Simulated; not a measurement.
AlIn₃Sb₄

The calculation's input:

```
crystal:
  lattice:
    - [-3.2284593226, 3.2284593226, 6.4524040156]
    - [3.2284593226, -3.2284593226, 6.4524040156]
    - [3.2284593226, 3.2284593226, -6.4524040156]
  atoms:
    - { symbol: Al, position: [0.0, 0.0, 0.0] }
    - { symbol: Sb, position: [0.3602198835, 0.3602198835, 0.4788732688] }
    - { symbol: In, position: [0.75, 0.25, 0.5] }
    - { symbol: Sb, position: [0.1186533853, 0.6397801165, 0.0] }
    - { symbol: In, position: [0.5, 0.5, 0.0] }
    - { symbol: Sb, position: [0.8813466147, 0.8813466147, 0.5211267312] }
    - { symbol: In, position: [0.25, 0.75, 0.5] }
    - { symbol: Sb, position: [0.6397801165, 0.1186533853, 0.0] }
kpoints:
  mp_grid: { grid: [6, 6, 6] }
  band_path:
    path:
      - [0.0, 0.0, 0.0]
      - [0.0, 0.0, 0.5]
      - [0.25, 0.25, 0.25]
      - [0.0, 0.5, 0.0]
      - [0.5, 0.5, -0.5]
      - [0.3125874908, 0.6874125092, -0.3125874908]
      - [-0.3125874908, 0.3125874908, 0.3125874908]
      - [-0.1251749816, 0.1251749816, 0.5]
      - [0.5, 0.5, -0.1251749816]
    npoints: 1
hamiltonian:
  xc: r2scan
scf:
  occupations: { method: fermi_dirac, width: 0.02 }
  n_extra_bands: 6
output:
  forces: true
  stress: true
  eigenvalues: true
  write_density: true
  write_potential: true
  elf: true
  volumetric_format: npy
```

Launched as:

```sh
dft run input.yaml --threads 2 --pin off --max-ram 20275MiB --backend cpu --events-out ev --progress --plain --runs-dir out
```

Below, planes, directions and counts refer to the conventional cell (a = 6.46 Å, b = 6.46 Å, c = 12.90 Å, α = 90.00°, β = 90.00°, γ = 90.00°).

Space group I-42m; started from the ordered alloy on zincblende lattice prototype, which need not be the ambient phase.

Method: DFT, r2SCAN, plane waves, PAW.

The density is the valence pseudo-density of a PAW calculation; it isn't the true density close to the nuclei.

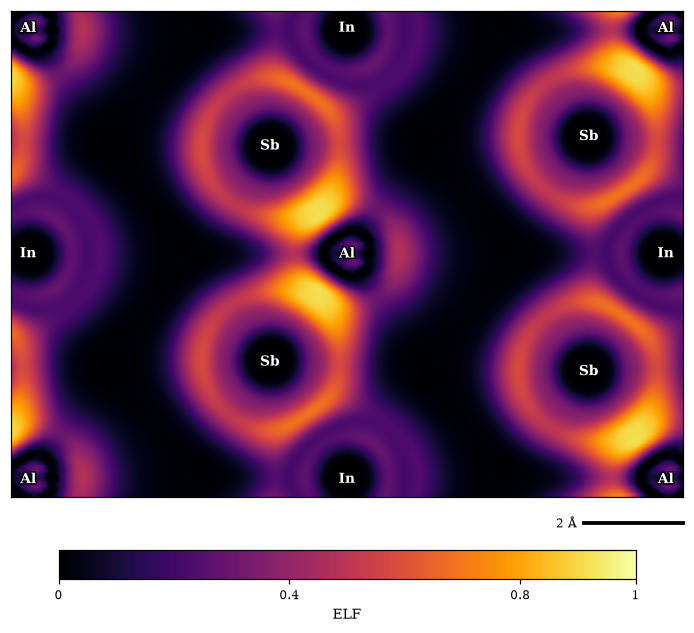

Figure 1. ELF on the (110) plane of the conventional cell.

Q: Read the bonding off the picture.

A: Atoms in the plane: Al, Sb and In.
Al–Sb (2.69 Å): the ELF is about 0.85 at the midpoint.
In–Sb (2.84 Å): the ELF peaks at about 0.70 between the atoms.

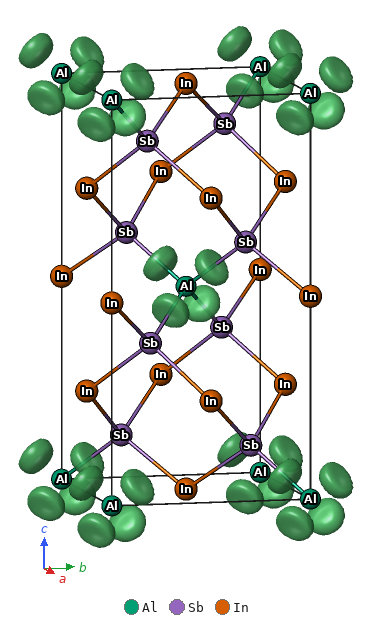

Figure 2. Isosurface of the ELF at 0.8 (green), seen slightly off an axis. Core shells and regions of very low density are left out. Sticks mark near contacts.

Q: Describe the localisation domains.

A: At this value the surface marks out eight regions between bonded Al–Sb atoms (shared pairs), counted in one cell of 16 atoms. Regions shared between cells count once.


 In–Sb (2.83 Å): the ELF peaks at about 0.70 between the atoms.

Q: Does the calculation give a band gap?

A: It is gapped, with a Kohn–Sham gap of 0.51 eV on the k-point mesh (the band edges may lie off the mesh, which would make the gap smaller).

Cost: the r2SCAN single point behind this (8 atoms in its input) took 40 s (wall time) on 2 threads of AMD EPYC 7R13 (Zen 3), with a peak memory of 1.7 GiB. The host was shared with other jobs. The program was a development build.
